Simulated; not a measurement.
```xyz
8
Lattice="4.0400 0.0000 0.0000 -2.0200 3.4641 0.0000 0.0000 0.0000 51.2000" Properties=species:S:1:pos:R:3 pbc="T T T"
Se    0.0000    2.3221    8.9825
In    0.0000    0.0039   10.2810
In    0.0000    0.0041   13.0739
Se    0.0000    2.3227   14.3693
Se    2.0200    3.4594   17.3322
In    2.0200    1.1412   18.6255
In    2.0200    1.1424   21.4190
Se    2.0200    3.4605   22.7169
```

Method: DFT HSE06, scalar-relativistic, plane waves, PAW.

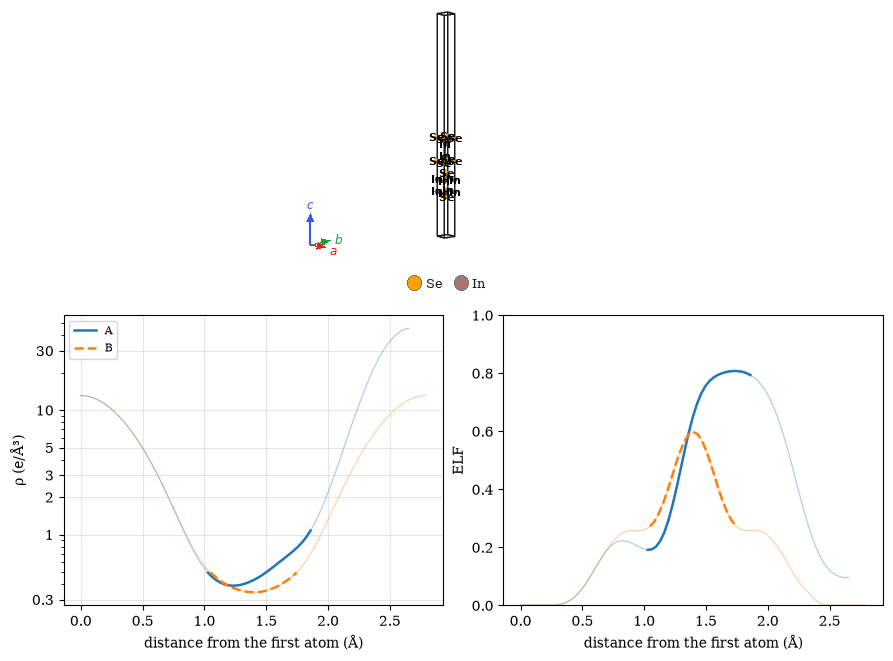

InSe. Valence charge density (pseudo) and electron localisation function along straight lines between neighbouring atoms. Thin, pale parts lie inside the atomic spheres. The structure is drawn too.

The density is the valence pseudo-density of a PAW calculation; it isn't the true density close to the nuclei.

Q: Which curve belongs to which contact (In–In and In–Se)? The first atom named is at distance zero.

A: Curve A: In–Se (2.65 Å): ρ at the midpoint is about 0.4 e/Å³; the ELF is about 0.55 at the midpoint. Curve B: In–In (2.79 Å): ρ is about 0.34 e/Å³ halfway; the ELF reaches about 0.60 near the midpoint.

Cost: a run of the HSE06 single point behind this (8 atoms in its input) took 9.4 min of wall time on 4 threads of Intel Xeon 6975P-C (Granite Rapids), with a peak memory of 11 GiB. Launch command: `dft run input.yaml --threads 4 --pin off --max-ram 12288MiB --backend cpu --events-out ev --progress --plain --runs-dir out`. The host was shared, and the program was a development build.
